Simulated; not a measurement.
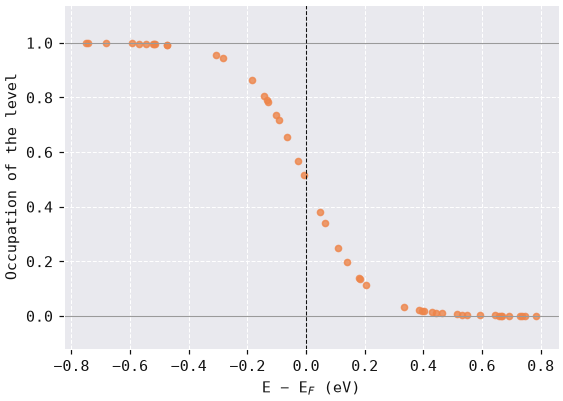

Occupations of the one-electron levels of the k mesh against their energy, from a run on HfC, space group P1, 8 atoms in the cell, with the program.

Q: Which smearing scheme was used (Fermi-Dirac, Gaussian, Methfessel-Paxton or cold), and about what width?

A: Fermi-Dirac smearing with a width of 0.1 eV. The occupations stay between 0 and 1 and have long exponential tails; the slope at the Fermi level is 1/(4 × width).

The run behind this (8 atoms in its input) took 35 s of wall time on one thread of Arm Neoverse V1. The host was shared, so the time is rough. The program was a development build.
